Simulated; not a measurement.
# Band-structure calculation of BeSe

- system: BeSe (I-4m2, 2 atoms in the cell)
- method: DFT, r2SCAN with spin-orbit coupling, plane waves, PAW

The structure was built on a prototype by a generator. The geometry comes from this level: r2SCAN (a point of a series of strains). It belongs to a series of runs on one base structure; here: uniaxial_z strain +2.0%. Figures and captions count atoms from 1; the log counts them from 0 in places.

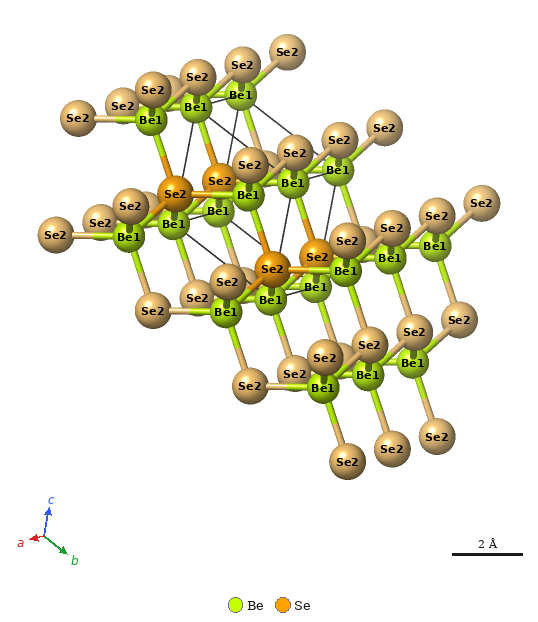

**Figure 1.** The input geometry (ball-and-stick view of the reduced cell, repeated 2 × 2 × 1, seen slightly off an axis; neighbours outside the cell are drawn fainter; atoms are numbered from 1 in the order of the input). An atom can appear more than once, as a periodic image.

**Results in brief**

- outcome: converged
- space group (tolerance 0.01 Å): I-4m2 (119)
- electrons treated: 18
- free energy: −5570.0446 eV
- Fermi energy: 6.520 eV
- gap on the k-point mesh: 2.94 eV
- net moment of the cell: 0.00 μB
- integrated absolute moment: 0.00 μB
- pressure: −1.52 GPa
- largest force (length of the vector): under 0.001 eV/Å
- hardware: 1 × NVIDIA H100 80GB HBM3, 2 threads of AMD EPYC (Zen 3), 1656 GiB of memory available, shared host
- wall time: 4.8 s (CPU time 6.4 s)
- peak memory: 1.2 GiB

**Input**
```yaml
crystal:
  lattice:
    - [0.0, 2.5810353745, 2.632656082]
    - [2.5810353745, 0.0, 2.632656082]
    - [2.5810353745, 2.5810353745, 0.0]
  atoms:
    - { symbol: Be, position: [0.0, 0.0, 0.0] }
    - { symbol: Se, position: [0.25, 0.25, 0.25] }
kpoints:
  mp_grid: { grid: [8, 8, 8] }
  band_path:
    path:
      - [0.0, 0.0, 0.0]
      - [-0.5, -0.5, 0.0]
      - [-0.375, -0.375, 0.25]
      - [-0.375, 0.0, 0.375]
      - [0.0, 0.0, 0.5]
      - [-0.5, -0.25, 0.25]
      - [0.0, 0.5, 0.5]
    npoints: 1
hamiltonian:
  xc: r2scan
scf:
  occupations: { method: fixed }
  n_extra_bands: 8
magnetization:
  noncollinear: true
  spin_orbit: true
output:
  forces: true
  stress: true
  eigenvalues: true
  write_density: true
  write_potential: true
  elf: true
  volumetric_format: npy
```

**The program's output**
```
scf.n_extra_bands = 8 over 18 filled bands (N_el = 18.0): the run solves 26 bands
Engine: dft, x86_64-unknown-linux-gnu
Pseudopotentials: kind: paw_fr
Pseudopotential: Be, paw_fr, valence charge 2, recommended cutoff 500 eV (meta_gga), Be.paw#standard-fr
Pseudopotential: Se, paw_fr, valence charge 16, recommended cutoff 500 eV (meta_gga), Se.paw#standard-fr
Functional definition: r2SCAN
  parameter k0 = 0.174
  parameter k1 = 0.065
  parameter a1 = 4.9479
  exchange = r2scan_x(k0 = k0, k1 = k1, a1 = a1)
  correlation = r2scan_c
non-collinear run that drives no moment, with spin-orbit: no starting moment large enough to seed its density (crystal.atoms[].spin), no starting occupations that ask for one, no magnetisation constraint and no magnetic field, so the semilocal B_xc is pinned to zero
Crystal: 2 atoms, lattice volume = 35.076 Å³
Basis set: ecut = 500 eV, 909 PW (Γ), exchange–correlation on 108×108×108 points (64 copies of the dense FFT grid, shifted against one another)
Bands: 26, of which v1, the nominal top of the filled ones, is band 18 counted from 1 (17 counted from 0)
Symmetry: 8 space group operations + 8 with time reversal
Magnetic group: BNS 119.316 (UNI 976), of the structure as read, at distance tolerance 3.3e-5 Å
k-points: 59 of 512 (time reversal used)
Projection manifold: j_resolved (fully-relativistic pseudo-atomic orbitals)
Non-local potential: Be, projectors of the file, l = 0: 2, l = 1: 4, l = 2: 2
Non-local potential: Se, projectors of the file, l = 0: 2, l = 1: 4, l = 2: 6, l = 3: 2
PAW form: soft (Blöchl's): semilocal exchange-correlation on the pseudo side does not see the compensation charge
PAW frozen core: Be, regenerated for the run's functional (the file was generated under x = pbe(κ = 0.804, μ = 0.2195149727645171), c = pbe(β = 0.06672455060314922))
PAW frozen core: Se, regenerated for the run's functional (the file was generated under x = pbe(κ = 0.804, μ = 0.2195149727645171), c = pbe(β = 0.06672455060314922))
PAW one-centre angular grid: Be, 302 points (default); XC on 224 Gauss nodes
PAW one-centre angular grid: Se, 590 points (default); XC on 265 of its mesh's 2701 points in the sphere
Initial density: superposition of atomic densities (chi_scale 0.1, normalization cell, long waves kept (reshape's long-wave potential 0.00 eV rms))
Initial wavefunctions: pseudopotential atomic-orbital guess
Functional: x = r2scan, c = r2scan; τ floored in thin density (d = 2e-4 eV/Å³)
iter 1 solved again at ethr=2.14e-3 eV; its pass at ethr=3.10e-3 eV (dr2=3.85e-1 eV) is discarded
SCF iter   1: F=—  HF=-5569.997939 eV  |F-HF|=—  |Δ(HF+E_count)|=         —  Δρ=3.40e-2  dr2=3.86e-1  dr2_τ=6.47e-3  dr2_m=0.00e0 (ungated)  ethr=2.14e-3  |M|=0.00e0 ∫|m|=0.00e0 μB  |m|>n=0.0e0 m-floor=0.0e0 τ_xc=0.0e0  β_m=0.30  ⟨swp⟩=1.0  Hψ=11353  notcnv=0  defer=206
preconditioner: auto → none  [insulator: Δε(μ)=2.994 eV  Ē_g=12.950 eV  n_scr=14 (ndim 8)  ℏωp=17.7 eV  f_vac=0.000  ε∞_Penn≈2.9]
SCF iter   2: F=—  HF=-5570.012244 eV  |F-HF|=—  |Δ(HF+E_count)|=   1.43e-2  Δρ=2.34e-2  dr2=1.63e-1  dr2_τ=3.32e-4  dr2_m=0.00e0 (ungated)  ethr=2.14e-3  |M|=0.00e0 ∫|m|=0.00e0 μB  |m|>n=0.0e0 m-floor=0.0e0 τ_xc=0.0e0  β_m=0.56  ⟨swp⟩=2.1  Hψ=1610  notcnv=0  defer=225
SCF iter   3: F=—  HF=-5570.043053 eV  |F-HF|=—  |Δ(HF+E_count)|=   3.08e-2  Δρ=3.11e-3  dr2=2.25e-3  dr2_τ=3.73e-5  dr2_m=0.00e0 (ungated)  ethr=9.06e-4  |M|=0.00e0 ∫|m|=0.00e0 μB  |m|>n=0.0e0 m-floor=0.0e0 τ_xc=0.0e0  β_m=0.56  ⟨swp⟩=3.1  Hψ=2189  notcnv=0  defer=230
SCF iter   4: F=—  HF=-5570.044416 eV  |F-HF|=—  |Δ(HF+E_count)|=   1.36e-3  Δρ=1.05e-3  dr2=1.74e-4  dr2_τ=2.10e-6  dr2_m=0.00e0 (ungated)  ethr=1.25e-5  |M|=0.00e0 ∫|m|=0.00e0 μB  |m|>n=0.0e0 m-floor=0.0e0 τ_xc=0.0e0  β_m=0.71  ⟨swp⟩=4.1  Hψ=2853  notcnv=0  defer=239
SCF iter   5: F=—  HF=-5570.044587 eV  |F-HF|=—  |Δ(HF+E_count)|=   1.72e-4  Δρ=1.30e-4  dr2=8.53e-6  dr2_τ=3.74e-8  dr2_m=0.00e0 (ungated)  ethr=9.67e-7  |M|=0.00e0 ∫|m|=0.00e0 μB  |m|>n=0.0e0 m-floor=0.0e0 τ_xc=0.0e0  β_m=0.62  ⟨swp⟩=2.0  Hψ=2014  notcnv=0  defer=236
SCF iter   6: F=—  HF=-5570.044623 eV  |F-HF|=—  |Δ(HF+E_count)|=   3.59e-5  Δρ=4.02e-5  dr2=6.51e-7  dr2_τ=2.08e-9  dr2_m=0.00e0 (ungated)  ethr=4.74e-8  |M|=0.00e0 ∫|m|=0.00e0 μB  |m|>n=0.0e0 m-floor=0.0e0 τ_xc=0.0e0  β_m=0.81  ⟨swp⟩=2.0  Hψ=1944  notcnv=0  defer=231
SCF iter   7: F=-5570.044624 eV  HF=-5570.044624 eV  |F-HF|=1.18e-8  |Δ(HF+E_count)|=   4.26e-7  Δρ=4.82e-6  dr2=4.01e-9  dr2_τ=3.28e-11  dr2_m=0.00e0 (ungated)  ethr=5.56e-10  |M|=0.00e0 ∫|m|=0.00e0 μB  |m|>n=0.0e0 m-floor=0.0e0 τ_xc=0.0e0  ⟨swp⟩=14.5  Hψ=14152  notcnv=0
SCF 1 converged in 7 iterations: F = -5570.044624 eV  dr2 = 4.01e-9
  greatest PAW one-centre occupation: 0.999 electrons in one spin orbital (limit 2), on the Se atom at site 1 (counted from 0), in its partial waves of l = 2
```

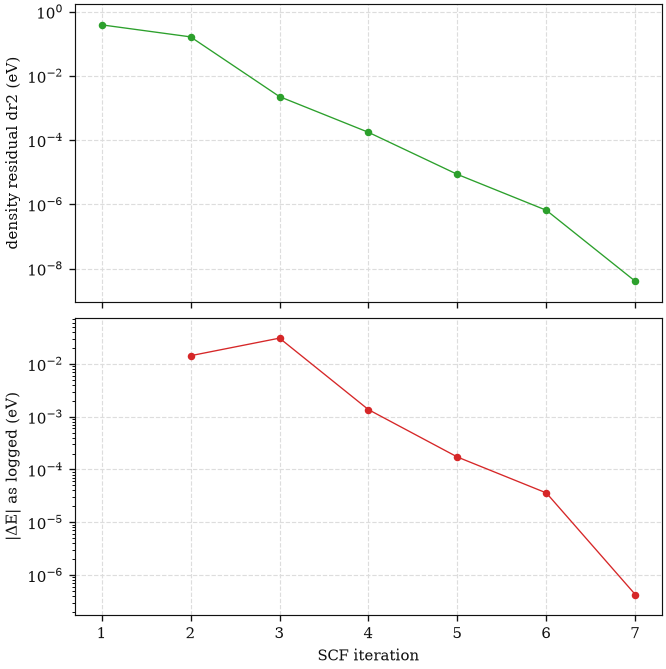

**Figure 2.** Convergence of the self-consistent field: density residual dr2 and size of the energy change against the SCF iteration. The residual falls at every step.

```
NSCF: frozen V_eff on 7 k-points
SCF converged after 7 iterations
Magnetization: |M| = 0.0000 μB,  M = (+0.0000, +0.0000, +0.0000) μB
Absolute magnetization: 0.0000 μB (∫|m|)
  site 0: m = (+0.0000, +0.0000, +0.0000) μB, |m| = 0.0000 μB  (R = 0.93 Å)
  site 1: m = (+0.0000, +0.0000, +0.0000) μB, |m| = 0.0000 μB  (R = 0.93 Å)
Free energy (F): -5570.044624 eV
Harris-Foulkes:  -5570.044624 eV  (|F-HF|=1.18e-8)
Internal energy: -5570.044624 eV  (E = F + TS)
E sigma→0 (E₀):  -5570.044624 eV
Fermi energy:    6.520377 eV
--- Per-component energies (eV) ---
  E_band       = -401.829512
  E_kinetic    = 138.728169
  E_local      = -2552.438641  (includes V_loc(G=0)·N_el)
  E_nonlocal   = -591.665961
  E_hartree    = 1259.644018
  E_xc         = -117.328161
  E_vxc        = -128.067250  (∫ρ·V_xc dr)
  E_paw        = -1982.392157  (= ΣΔE_a)
  E_vpaw       = 206.315642  (= ΣTr[D̂ρ^β])
  E_aug_tail   = -0.000215  (compensation charges beyond the density's cutoff)
  E_vtau       = 6.011975  (kinetic-family band-sum trace: ∫τ·v_τ [+ j·A + Jᵃ·Aᵃ] dr)
  E_ewald      = -1722.831880
  E_core_change = -1.759795  (= ΣΔE_core)
  E_smearing   = -0.000000  (= −TS)
  E_closure    = -0.000000  (closes the sum)
  Σ components = -5570.044624   (vs F -5570.044624, Δ=0.00e0)
--- Forces (eV/Å), atoms counted from 1 ---
  atom   1  Be     0.00000000     0.00000000     0.00000000
  atom   2  Se    -0.00000000     0.00000000     0.00000000
  max |Σ_I F_I| component: 2.15e-16 eV/Å
--- Stress (GPa, compression-positive) ---
       -0.961000       0.000000      -0.000000
        0.000000      -0.961000       0.000000
        0.000000       0.000000      -2.626983
  P = ⅓ Tr σ = -1.5163 GPa (-15.163 kbar)
--- Band table (eV; the first three rows and the last of 59) ---
  k-point 0: bands = ["-41.5339", "-41.5339", "-41.5315", "-41.5315", "-40.6402", "-40.6402", "-40.6368", "-40.6368", "-40.6340", "-40.6340", "-7.7865", "-7.7865", "6.0460", "6.0460", "6.4512", "6.4512", "6.5204", "6.5204", "11.2230", "11.2230", "11.9276", "11.9276", "11.9397", "11.9397", "11.9714", "11.9714"]
  k-point 1: bands = ["-41.5339", "-41.5338", "-41.5315", "-41.5314", "-40.6401", "-40.6401", "-40.6368", "-40.6367", "-40.6339", "-40.6339", "-7.6319", "-7.6319", "5.0311", "5.0404", "6.0167", "6.0294", "6.2844", "6.2856", "11.4702", "11.4703", "12.2751", "12.2792", "12.3024", "12.3078", "12.9923", "13.0009"]
  k-point 2: bands = ["-41.5337", "-41.5337", "-41.5313", "-41.5312", "-40.6399", "-40.6398", "-40.6366", "-40.6366", "-40.6338", "-40.6337", "-7.2130", "-7.2130", "2.9743", "2.9768", "5.5943", "5.5986", "5.8814", "5.8818", "11.3529", "11.3530", "12.8108", "12.8162", "12.8668", "12.8703", "15.2251", "15.2315"]
  k-point 58: bands = ["-41.5331", "-41.5331", "-41.5311", "-41.5311", "-40.6391", "-40.6391", "-40.6364", "-40.6364", "-40.6335", "-40.6335", "-6.0348", "-6.0348", "1.1701", "1.1701", "3.7367", "3.7367", "3.9308", "3.9308", "9.6020", "9.6020", "11.1581", "11.1581", "18.7620", "18.7620", "18.9242", "18.9242"]
```

**File rho_z.tsv**
```
# z_ang	rho[e/angstrom^3]	m_x[e/angstrom^3]	m_y[e/angstrom^3]	m_z[e/angstrom^3]	m_norm[e/angstrom^3]
# format = dft-planar-average/11
# lattice	0.000000000	2.581035374	2.632656082
# lattice	2.581035374	0.000000000	2.632656082
# lattice	2.581035374	2.581035374	0.000000000
# sites	2
# site	4	0.000000000	0.000000000	0.000000000
# site	34	1.290517687	1.290517687	1.316328041
0.000000	2.805204e-1	0.000000e0	0.000000e0	0.000000e0	0.000000e0
0.135190	3.589220e-1	0.000000e0	0.000000e0	0.000000e0	0.000000e0
0.270380	4.838708e-1	0.000000e0	0.000000e0	0.000000e0	0.000000e0
0.405571	6.875351e-1	0.000000e0	0.000000e0	0.000000e0	0.000000e0
0.540761	9.928721e-1	0.000000e0	0.000000e0	0.000000e0	0.000000e0
0.675951	1.360722e0	0.000000e0	0.000000e0	0.000000e0	0.000000e0
0.811141	1.655318e0	0.000000e0	0.000000e0	0.000000e0	0.000000e0
0.946331	1.714196e0	0.000000e0	0.000000e0	0.000000e0	0.000000e0
1.081522	1.494779e0	0.000000e0	0.000000e0	0.000000e0	0.000000e0
1.216712	1.120008e0	0.000000e0	0.000000e0	0.000000e0	0.000000e0
1.351902	7.585458e-1	0.000000e0	0.000000e0	0.000000e0	0.000000e0
1.487092	4.997510e-1	0.000000e0	0.000000e0	0.000000e0	0.000000e0
1.622282	3.433493e-1	0.000000e0	0.000000e0	0.000000e0	0.000000e0
1.757473	2.544101e-1	0.000000e0	0.000000e0	0.000000e0	0.000000e0
1.892663	2.023860e-1	0.000000e0	0.000000e0	0.000000e0	0.000000e0
2.027853	1.677694e-1	0.000000e0	0.000000e0	0.000000e0	0.000000e0
2.163043	1.411739e-1	0.000000e0	0.000000e0	0.000000e0	0.000000e0
2.298233	1.213239e-1	0.000000e0	0.000000e0	0.000000e0	0.000000e0
2.433423	1.080522e-1	0.000000e0	0.000000e0	0.000000e0	0.000000e0
2.568614	1.006319e-1	0.000000e0	0.000000e0	0.000000e0	0.000000e0
2.703804	9.901471e-2	0.000000e0	0.000000e0	0.000000e0	0.000000e0
2.838994	1.029456e-1	0.000000e0	0.000000e0	0.000000e0	0.000000e0
2.974184	1.128099e-1	0.000000e0	0.000000e0	0.000000e0	0.000000e0
3.109374	1.292022e-1	0.000000e0	0.000000e0	0.000000e0	0.000000e0
3.244565	1.530337e-1	0.000000e0	0.000000e0	0.000000e0	0.000000e0
3.379755	1.855725e-1	0.000000e0	0.000000e0	0.000000e0	0.000000e0
3.514945	2.268502e-1	0.000000e0	0.000000e0	0.000000e0	0.000000e0
```

**File v_z.tsv**
```
# z_ang	v_es[eV]	v_tot[eV]	b_x[eV]	b_y[eV]	b_z[eV]
# format = dft-planar-average/11
# xc	r2scan
# density_cutoff_ev	2000
# datasets	Be=:simpson_from_first_knot:soft:shift=0	Se=:simpson_from_first_knot:soft:shift=0
# lattice	0.000000000	2.581035374	2.632656082
# lattice	2.581035374	0.000000000	2.632656082
# lattice	2.581035374	2.581035374	0.000000000
# sites	2
# site	4	0.000000000	0.000000000	0.000000000
# site	34	1.290517687	1.290517687	1.316328041
0.000000	4.834417e-1	-1.039990e1	0.000000e0	0.000000e0	0.000000e0
0.135190	-2.376283e-1	-1.168179e1	0.000000e0	0.000000e0	0.000000e0
0.270380	-3.138780e-1	-1.219087e1	0.000000e0	0.000000e0	0.000000e0
0.405571	1.095446e-1	-1.208246e1	0.000000e0	0.000000e0	0.000000e0
0.540761	8.231462e-1	-1.162155e1	0.000000e0	0.000000e0	0.000000e0
0.675951	1.638632e0	-1.094969e1	0.000000e0	0.000000e0	0.000000e0
0.811141	2.382591e0	-1.019197e1	0.000000e0	0.000000e0	0.000000e0
0.946331	2.944969e0	-9.447802e0	0.000000e0	0.000000e0	0.000000e0
1.081522	3.392249e0	-8.667340e0	0.000000e0	0.000000e0	0.000000e0
1.216712	3.822389e0	-7.796967e0	0.000000e0	0.000000e0	0.000000e0
1.351902	4.271887e0	-6.814111e0	0.000000e0	0.000000e0	0.000000e0
1.487092	4.803426e0	-5.701208e0	0.000000e0	0.000000e0	0.000000e0
1.622282	5.508316e0	-4.412245e0	0.000000e0	0.000000e0	0.000000e0
1.757473	6.463266e0	-2.859266e0	0.000000e0	0.000000e0	0.000000e0
1.892663	7.610464e0	-1.148402e0	0.000000e0	0.000000e0	0.000000e0
2.027853	8.694747e0	4.191633e-1	0.000000e0	0.000000e0	0.000000e0
2.163043	9.424166e0	1.558356e0	0.000000e0	0.000000e0	0.000000e0
2.298233	9.734136e0	2.166213e0	0.000000e0	0.000000e0	0.000000e0
2.433423	9.740741e0	2.365093e0	0.000000e0	0.000000e0	0.000000e0
2.568614	9.505784e0	2.284034e0	0.000000e0	0.000000e0	0.000000e0
2.703804	9.057037e0	1.925611e0	0.000000e0	0.000000e0	0.000000e0
2.838994	8.339326e0	1.105802e0	0.000000e0	0.000000e0	0.000000e0
2.974184	7.305172e0	-3.063888e-1	0.000000e0	0.000000e0	0.000000e0
3.109374	6.052226e0	-2.130610e0	0.000000e0	0.000000e0	0.000000e0
3.244565	4.697967e0	-4.142556e0	0.000000e0	0.000000e0	0.000000e0
3.379755	3.253300e0	-6.302510e0	0.000000e0	0.000000e0	0.000000e0
3.514945	1.754950e0	-8.498775e0	0.000000e0	0.000000e0	0.000000e0
```

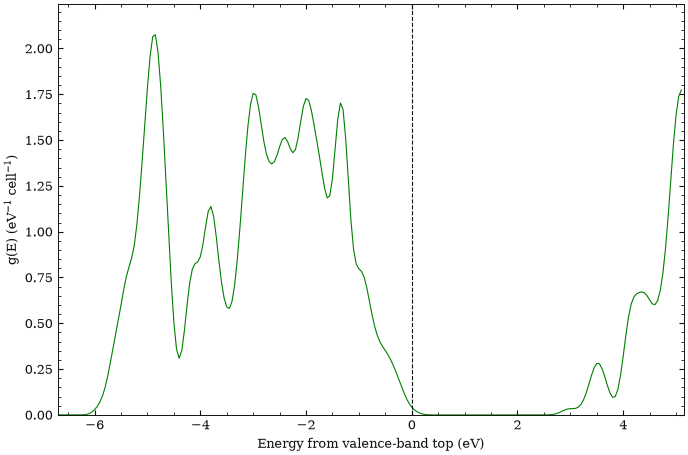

**Figure 3.** Density of states (the curve is built from the levels of the k mesh with Gaussians 0.3 eV wide, which also blur the band edges), with energies from the valence-band top. There is a gap of 2.94 eV on the k-point mesh. Small ripples come from the finite k-point mesh.

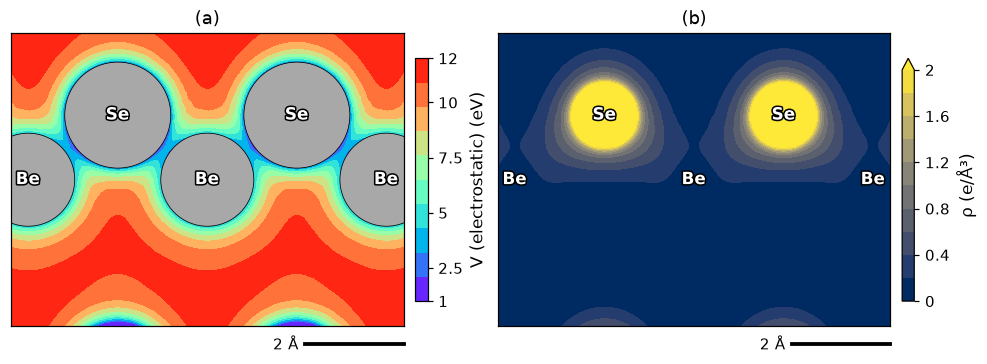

**Figure 4.** (a) electrostatic potential (local pseudopotential plus Hartree) felt by an electron; (b) valence charge density (pseudo) on the (010) plane of the conventional cell. Grey discs, where drawn, cover atomic cores. Be–Se (2.25 Å): ρ at the midpoint is about 0.59 e/Å³. Away from the nuclei the density in this plane falls to 0.02 e/Å³ at its lowest. Outside the cores the potential energy rises away from the atoms and is highest about 2.2 Å from the nearest atoms; outside the discs it spans about 10 eV, and its zero is arbitrary. The plotted fields are those of the smooth pseudo-waves, so they aren't physical inside the PAW spheres.

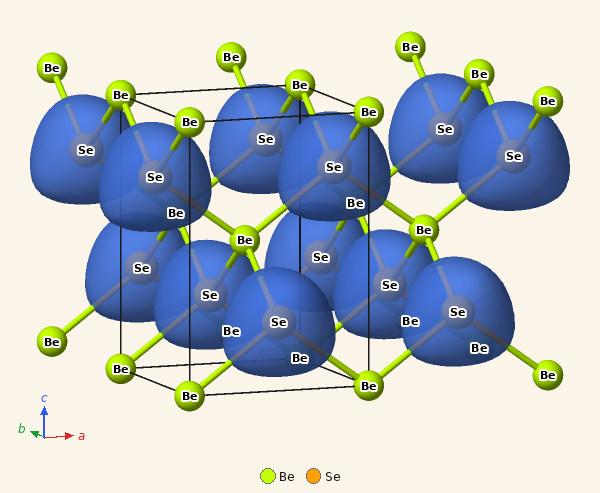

**Figure 5.** Isosurface of the valence charge density (pseudo) at 0.5 e/Å³ (blue), seen slightly off an axis. Sticks mark near contacts. The outline is the cell set on symmetry axes. At this value the density breaks into separate islands; it holds about 75 % of the electrons treated as valence. It is pinched off along the Be–Se (2.25 Å) contacts. On the grid the lowest density along these lines, outside the cores, is 0.37 e/Å³ (Be–Se, 2.25 Å).
